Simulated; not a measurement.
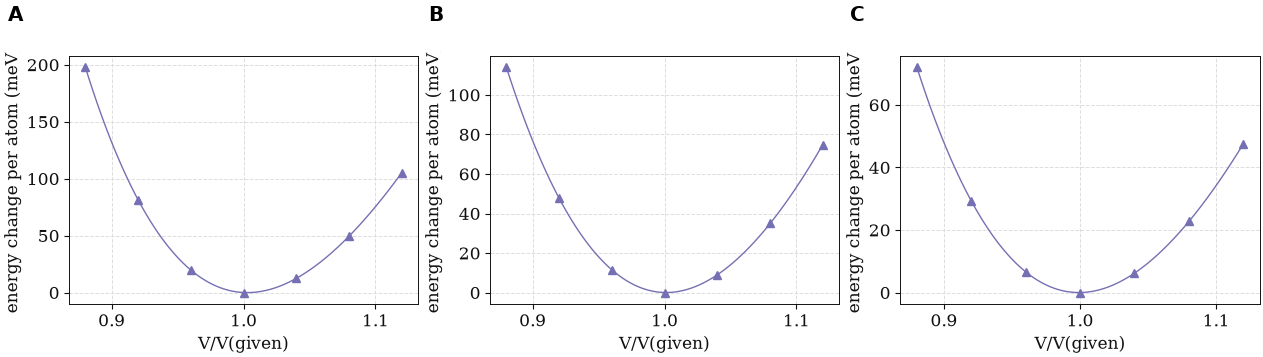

Each panel shows the energy change per atom against V/V(given) for one of these solids: Al, P6_3/mmc (No. 194), 15.9 Å³/atom; Au, Im-3m (No. 229), 16.6 Å³/atom; Hf, Pm-3m (No. 221), 22.5 Å³/atom.

Computed with an electronic-structure code: plane-wave DFT, scalar-relativistic PAW made under PBE with cores redone for the functional, no dispersion; the given relaxed cell is scaled uniformly, energy at zero smearing counts from the unscaled cell, pressure at the given Fermi-Dirac smearing is positive in compression. Level: LDA, no spin polarisation.

Question: Match the panels to the solids.

Answer: A is Au (energy change per atom from 0 meV to 198 meV, V0 16.63 Å³/atom, B0 190 GPa); B is Hf (energy change per atom from 0 meV to 114 meV, V0 22.55 Å³/atom, B0 90.3 GPa); C is Al (energy change per atom from 0.00 meV to 72.12 meV, V0 15.91 Å³/atom, B0 80.8 GPa).

Cost: 21 timed runs behind this needed 0.62 to 1.1 s of wall time each (median 0.74 s), on 2 threads of Arm Neoverse V2 (where recorded). Some hosts were shared, and the program was a development build.
